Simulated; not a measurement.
# SnO: a failed or faulty run and its cure

System: SnO (4 atoms in the cell).
Method of the first run: DFT, PBE, plane waves, PAW, no spin polarisation.

The structure was built on a prototype by a generator; it need not be a known phase. Some settings of this run were made unusual or wrong on purpose. Text and figures count atoms from 1; the logs count them from 0 in places.

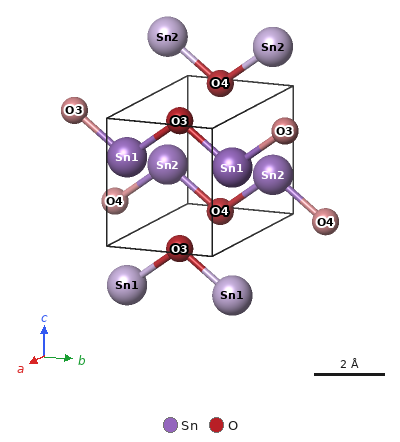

Fig. 1: The starting structure (ball-and-stick view of the cell of the calculation, seen at an oblique angle; neighbours outside the cell are drawn fainter; atoms are numbered from 1 in the order of the input). Near neighbours in the crystal (not all of them lie inside the picture): Sn has 2 O at 2.06 Å; O has 2 Sn at 2.06 Å.

Input, the first run:
```yaml
crystal:
  lattice:
    - [5.9049710564, 0.0, 0.0]
    - [0.0, 3.3060265861, 0.0]
    - [0.0, 0.0, 3.7859084703]
  atoms:
    - { symbol: Sn, position: [0.75, 0.0, 0.6118218523] }
    - { symbol: Sn, position: [0.25, 0.0, 0.3881781477] }
    - { symbol: O, position: [0.75, 0.5, 0.9379111623] }
    - { symbol: O, position: [0.25, 0.5, 0.0620888377] }
basis:
  ecutwfc: 420
  ecutrho_ratio: 2
kpoints:
  mp_grid: { grid: [8, 14, 12] }
hamiltonian:
  xc: pbe
scf:
  occupations: { method: gaussian, width: 0.1 }
  max_iter: 80
output:
  forces: true
  eigenvalues: true
  stress: true
relax:
  adjacent_minimum: "off"
  f_tol: 0.01
  max_steps: 80
  cell: { stress_tol: 0.05 }
```

Command:
```bash
dft run input.yaml --threads 1 --pin off --max-ram 2560MiB --backend cpu --events-out ev --progress --plain --runs-dir out
```

Hardware: 1 thread of Intel Xeon (Granite Rapids), 192 GiB of memory available, shared host.

Output, shortened to warnings, some set-up lines, iterations and results (the first run):
```
Warning: basis.ecutrho_ratio = 2 (ecutrho = 840 eV) is below the records' recommended 1680 eV
Basis set: ecut = 420 eV, 1441 PW (Γ), exchange–correlation on 72×40×48 points (8 copies of the dense FFT grid, shifted against one another)
Symmetry: 8 space group operations
k-points: 280 of 1344
Initial density: superposition of atomic densities (neutral atoms: chi_scale 0, normalization atom), corrected by the library's trained network
[...]
SCF iter   1: F=—  HF=-13181.785308 eV  |F-HF|=—  |Δ(HF+E_count)|=         —  Δρ=3.44e-3  dr2=1.26e-2  ethr=1.77e-3  ⟨swp⟩=6.1  Hψ=32297  notcnv=0
SCF iter   2: F=—  HF=-13181.783821 eV  |F-HF|=—  |Δ(HF+E_count)|=   1.49e-3  Δρ=1.61e-3  dr2=3.04e-3  ethr=3.14e-5  ⟨swp⟩=1.8  Hψ=10817  notcnv=0
SCF iter   3: F=—  HF=-13181.783652 eV  |F-HF|=—  |Δ(HF+E_count)|=   1.69e-4  Δρ=5.13e-4  dr2=4.15e-4  ethr=7.59e-6  ⟨swp⟩=2.3  Hψ=8566  notcnv=0
SCF iter   4: F=—  HF=-13181.783577 eV  |F-HF|=—  |Δ(HF+E_count)|=   7.49e-5  Δρ=1.56e-4  dr2=3.02e-5  ethr=1.04e-6  ⟨swp⟩=2.3  Hψ=10264  notcnv=0
SCF iter   5: F=—  HF=-13181.783479 eV  |F-HF|=—  |Δ(HF+E_count)|=   9.81e-5  Δρ=6.61e-5  dr2=4.28e-6  ethr=7.54e-8  ⟨swp⟩=2.7  Hψ=11522  notcnv=0
[... 85 lines ...]
SCF iter   5: F=—  HF=-13181.783961 eV  |F-HF|=—  |Δ(HF+E_count)|=   8.75e-9  Δρ=1.18e-6  dr2=1.35e-9  ethr=1.03e-11  ⟨swp⟩=2.0  Hψ=9506  notcnv=0
SCF iter   6: F=—  HF=-13181.783961 eV  |F-HF|=—  |Δ(HF+E_count)|=  5.33e-10  Δρ=3.51e-7  dr2=1.25e-10  ethr=3.38e-12  ⟨swp⟩=2.0  Hψ=8970  notcnv=0
SCF iter   7: F=-13181.783961 eV  HF=-13181.783961 eV  |F-HF|=3.64e-12  |Δ(HF+E_count)|=  7.46e-11  Δρ=1.06e-7  dr2=9.96e-12  ethr=1.00e-12  ⟨swp⟩=5.3  Hψ=26892  notcnv=0
SCF 11 converged in 7 iterations: F = -13181.783961 eV  dr2 = 9.96e-12
relax step  11: F+E_penalty+E_count = -13181.78396124 eV  Δ(F+E_penalty+E_count) = -6.866e-4 eV  max|allowed force component| = 8.728e-3 eV/Å  Δτ_max = 0.0000 Å  P = +0.016 …
basis re-selected at this cell: Δ(F+E_penalty+E_count) = -6.866e-4 eV, ΔP = +0.005 GPa vs the last step (what re-selecting the basis moved, of the pressure what is left beyond the Pulay correction that the steps carried, after the strain that the cell walked since its last selection, with what the …
SCF converged after 7 iterations
Free energy (F): -13181.783961 eV
Harris-Foulkes:  -13181.783961 eV  (|F-HF|=3.64e-12)
Internal energy: -13181.781277 eV  (E = F + TS)
E sigma→0 (E₀):  -13181.782619 eV
Entropy (-TS):   -0.002684 eV (-0.671 meV/atom)
Fermi energy:    7.750595 eV
--- Per-component energies (eV) ---
  E_band       = -238.647763
  E_kinetic    = 719.410247
  E_local      = -2651.355606  (includes V_loc(G=0)·N_el)
  E_nonlocal   = 32.899612
  E_hartree    = 1412.009845
  E_xc         = -909.829423
  E_vxc        = -376.740488  (∫ρ·V_xc dr)
  E_paw        = -8591.910671  (= ΣΔE_a)
  E_vpaw       = -786.919496  (= ΣTr[D̂ρ^β])
  E_aug_tail   = 0.038302  (compensation charges beyond the density's cutoff)
  E_ewald      = -3193.043583
  E_smearing   = -0.002684  (= −TS)
  E_closure    = 0.000000  (closes the sum)
  Σ components = -13181.783961   (vs F -13181.783961, Δ=0.00e0)
--- Forces (eV/Å), atoms counted from 1 ---
  atom   1  Sn     0.00000000     0.00000000    -0.00872772
  atom   2  Sn     0.00000000     0.00000000     0.00872772
  atom   3  O      0.00000000     0.00000000     0.00215705
  atom   4  O      0.00000000     0.00000000    -0.00215705
  max |Σ_I F_I| component: 0.00e0 eV/Å
--- Stress (GPa, compression-positive) ---
       -0.026002       0.000000       0.000000
        0.000000       0.033162       0.000000
        0.000000       0.000000       0.041284
  P = ⅓ Tr σ = 0.0161 GPa (0.161 kbar)
--- Relaxed structure (9 steps of the walk, 8 accepted, 2 SCFs on fresh bases) ---
  F+E_penalty+E_count = -13181.78396124 eV   max|allowed force component| = 8.728e-3 eV/Å   (the final SCF, on the basis selected at the relaxed cell)
  cell:  # Å, volume = 76.9168 Å³
    - [5.94718555063018, 0.0, 0.0]
    - [0.0, 3.3073774082595726, 0.0]
    - [0.0, 0.0, 3.910444953066816]
  atoms:
    - { symbol: Sn, position: [0.7500000000000001, 0.0, 0.615729838467864] }
    - { symbol: Sn, position: [0.25000000000000006, 0.0, 0.38427016153213583] }
[...]
```

Question: What went wrong, and how is the input to be mended?

Answer: This input holds a deliberate fault: a density cutoff below the usual four times the waves' (`basis.ecutrho_ratio`). The density grid cannot represent the products of the waves. The run converged all the same; its numbers are those of the faulty input and shouldn't be used. The program warns: the cutoff is below the recommended one.

A run of the same system that converges differs from this input as follows (lines with − go, lines with + come):
```diff
-  ecutrho_ratio: 2
-  max_iter: 80
```

Output, shortened to warnings, some set-up lines, iterations and results (the second run):
```
Basis set: ecut = 420 eV, 1441 PW (Γ), exchange–correlation on 80×48×54 points (8 copies of the dense FFT grid, shifted against one another)
Symmetry: 8 space group operations
k-points: 280 of 1344
Initial density: superposition of atomic densities (neutral atoms: chi_scale 0, normalization atom), corrected by the library's trained network
[...]
SCF iter   1: F=—  HF=-13181.773080 eV  |F-HF|=—  |Δ(HF+E_count)|=         —  Δρ=3.56e-3  dr2=1.31e-2  ethr=1.77e-3  ⟨swp⟩=6.1  Hψ=32203  notcnv=0
SCF iter   2: F=—  HF=-13181.771636 eV  |F-HF|=—  |Δ(HF+E_count)|=   1.44e-3  Δρ=1.63e-3  dr2=3.09e-3  ethr=3.28e-5  ⟨swp⟩=1.7  Hψ=10734  notcnv=0
SCF iter   3: F=—  HF=-13181.771488 eV  |F-HF|=—  |Δ(HF+E_count)|=   1.47e-4  Δρ=5.20e-4  dr2=4.18e-4  ethr=7.73e-6  ⟨swp⟩=2.3  Hψ=8524  notcnv=0
SCF iter   4: F=—  HF=-13181.771413 eV  |F-HF|=—  |Δ(HF+E_count)|=   7.56e-5  Δρ=1.55e-4  dr2=2.95e-5  ethr=1.05e-6  ⟨swp⟩=2.3  Hψ=10230  notcnv=0
SCF iter   5: F=—  HF=-13181.771363 eV  |F-HF|=—  |Δ(HF+E_count)|=   4.98e-5  Δρ=6.62e-5  dr2=4.26e-6  ethr=7.37e-8  ⟨swp⟩=2.5  Hψ=12346  notcnv=0
[... 65 lines ...]
SCF iter   6: F=-13181.772776 eV  HF=-13181.772776 eV  |F-HF|=3.64e-12  |Δ(HF+E_count)|=  9.09e-12  Δρ=2.05e-8  dr2=5.26e-13  ethr=1.00e-12  ⟨swp⟩=1.0  Hψ=6720  notcnv=0
SCF iter   7: F=-13181.772776 eV  HF=-13181.772776 eV  |F-HF|=0.00e0  |Δ(HF+E_count)|=    0.00e0  Δρ=6.37e-9  dr2=4.16e-14  ethr=1.00e-12  ⟨swp⟩=1.0  Hψ=6720  notcnv=0
SCF iter   8: F=-13181.772776 eV  HF=-13181.772776 eV  |F-HF|=5.46e-12  |Δ(HF+E_count)|=  1.82e-12  Δρ=2.28e-9  dr2=5.05e-15  ethr=1.00e-12  ⟨swp⟩=2.6  Hψ=16922  notcnv=0
SCF 8 converged in 8 iterations: F = -13181.772776 eV  dr2 = 5.05e-15
relax step   8: F+E_penalty+E_count = -13181.77277631 eV  Δ(F+E_penalty+E_count) = -3.799e-4 eV  max|allowed force component| = 1.086e-3 eV/Å  Δτ_max = 0.0000 Å  P = +0.011 …
basis re-selected at this cell: Δ(F+E_penalty+E_count) = -3.799e-4 eV, ΔP = +0.008 GPa vs the last step (what re-selecting the basis moved, of the pressure what is left beyond the Pulay correction that the steps carried, after the strain that the cell walked since its last selection, with what the …
SCF converged after 8 iterations
Free energy (F): -13181.772776 eV
Harris-Foulkes:  -13181.772776 eV  (|F-HF|=5.46e-12)
Internal energy: -13181.770214 eV  (E = F + TS)
E sigma→0 (E₀):  -13181.771495 eV
Entropy (-TS):   -0.002562 eV (-0.640 meV/atom)
Fermi energy:    8.067804 eV
--- Per-component energies (eV) ---
  E_band       = -224.613298
  E_kinetic    = 719.796426
  E_local      = -2575.829303  (includes V_loc(G=0)·N_el)
  E_nonlocal   = 32.844383
  E_hartree    = 1381.273944
  E_xc         = -910.050241
  E_vxc        = -377.059450  (∫ρ·V_xc dr)
  E_paw        = -8591.907953  (= ΣΔE_a)
  E_vpaw       = -786.918005  (= ΣTr[D̂ρ^β])
  E_aug_tail   = 0.004764  (compensation charges beyond the density's cutoff)
  E_ewald      = -3237.902234
  E_smearing   = -0.002562  (= −TS)
  E_closure    = -0.000000  (closes the sum)
  Σ components = -13181.772776   (vs F -13181.772776, Δ=0.00e0)
--- Forces (eV/Å), atoms counted from 1 ---
  atom   1  Sn     0.00000000    -0.00000000     0.00058999
  atom   2  Sn    -0.00000000     0.00000000    -0.00058999
  atom   3  O     -0.00000000     0.00000000     0.00108603
  atom   4  O      0.00000000    -0.00000000    -0.00108603
  max |Σ_I F_I| component: 2.17e-19 eV/Å
--- Stress (GPa, compression-positive) ---
        0.012672       0.000000       0.000000
        0.000000       0.002695      -0.000000
        0.000000      -0.000000       0.018844
  P = ⅓ Tr σ = 0.0114 GPa (0.114 kbar)
--- Relaxed structure (6 steps of the walk, 5 accepted, 2 SCFs on fresh bases) ---
  F+E_penalty+E_count = -13181.77277631 eV   max|allowed force component| = 1.086e-3 eV/Å   (the final SCF, on the basis selected at the relaxed cell)
  cell:  # Å, volume = 74.8020 Å³
    - [5.936202323610092, 0.0, 0.0]
    - [0.0, 3.3029816354292647, 0.0]
    - [0.0, 0.0, 3.815031245332331]
  atoms:
    - { symbol: Sn, position: [0.7499999999999999, 0.0, 0.6137951322520109] }
    - { symbol: Sn, position: [0.24999999999999997, 0.0, 0.38620486774798896] }
[...]
```

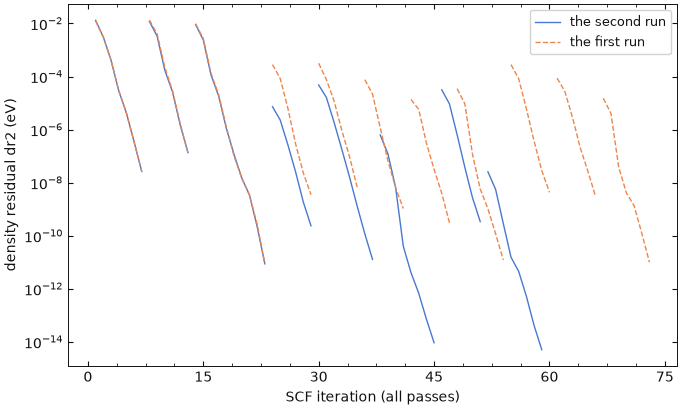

Fig. 2: Convergence of the two runs: density residual dr2 against the SCF iteration. A break in a curve parts two SCF passes. The second run takes 59 iterations in all, and the first run takes 73.

The two runs side by side:

```csv
quantity,the first run,the second run
outcome,converged,converged
free energy per atom (eV),−3295.4460,−3295.4432
"energy per atom, smearing taken to zero (eV)",−3295.4457,−3295.4429
gap on the mesh (eV),0.00,0.00
pressure (GPa),0.02,0.01
volume per atom (Å³),19.23,18.70
largest force (eV/Å),0.009,0.001
SCF iterations,73,59
irreducible k-points,280,280
wall time (shared host),3.8 min,2 min
```

The free energy of the second run is 2.8 meV per atom higher, which comes mainly from the change of cutoff or grids; a solver setting shouldn't move a converged energy. The volume per atom goes from 19.23 to 18.70 Å³. The SCF takes 59 iterations over all geometry steps against 73. On the same kind of shared host the second run took about 0.52 times as long.
